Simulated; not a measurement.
System: GeSe.

Input file:

```
crystal:
  lattice:
    - [0.0, 2.8423725379, 2.8108905636]
    - [2.8423725379, 0.0, 2.8108905636]
    - [2.8423725379, 2.8423725379, 0.0]
  atoms:
    - { symbol: Ge, position: [0.0, 0.0, 0.0] }
    - { symbol: Se, position: [0.5, 0.5, 0.5] }
kpoints:
  mp_grid: { grid: [6, 6, 6] }
  band_path:
    path:
      - [0.0, 0.0, 0.0]
      - [0.5, 0.0, 0.5]
      - [0.625, 0.25, 0.625]
      - [0.375, 0.375, 0.75]
      - [0.5, 0.5, 0.5]
      - [0.5, 0.25, 0.75]
      - [-0.011719, -0.000814, 0.496094]
      - [-0.013184, -0.005534, 0.494792]
    npoints: 1
hamiltonian:
  xc: hse06
scf:
  occupations: { method: fermi_dirac, width: 0.02 }
  n_extra_bands: 4
output:
  forces: true
  stress: true
  eigenvalues: true
  write_density: true
  write_potential: true
  elf: true
  volumetric_format: npy
```

Command:

```sh
dft run input.yaml --threads 4 --pin off --max-ram 3686MiB --backend cpu --events-out ev --progress --plain --runs-dir out
```

Below, planes, directions and counts refer to the conventional cell (a = 4.02 Å, b = 4.02 Å, c = 5.62 Å, α = 90.00°, β = 90.00°, γ = 90.00°).

Space group I4/mmm; started from the rocksalt prototype, which need not be the ambient phase; changed on purpose from its base cell (biaxial xy strain +1.1%).

Method: DFT, HSE06, plane waves, PAW.

Predict the valence pseudo-density and electron localisation function between the atoms.

Answer. Ge–Se (2.81 Å): the density is about 0.28 e/Å³ at the midpoint; the ELF is about 0.50 at the midpoint and 0.40 at its lowest between the atoms.

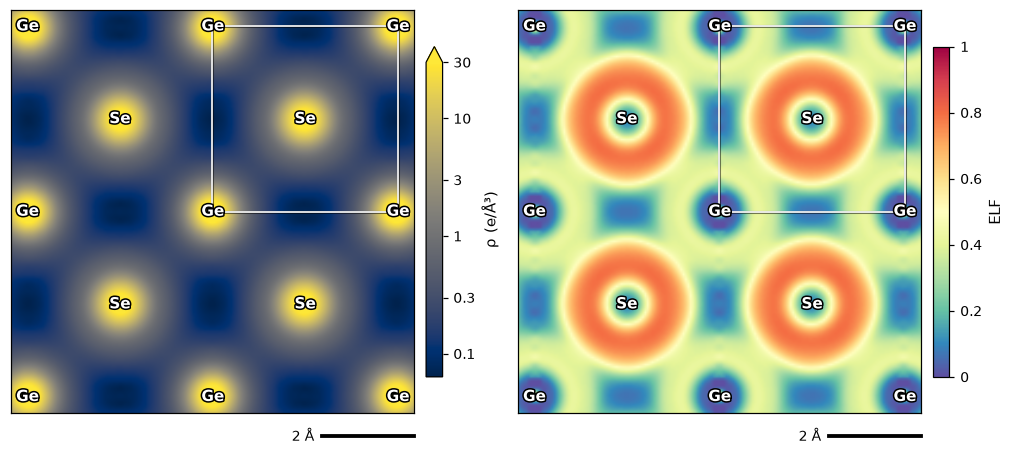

Computed valence pseudo-density and electron localisation function on the (001) plane of the conventional cell, in this order. 

Timing: the HSE06 single point behind this (2 atoms in its input) needed 2.1 min (wall time) on 4 threads (processor not recorded). The program was a development build.
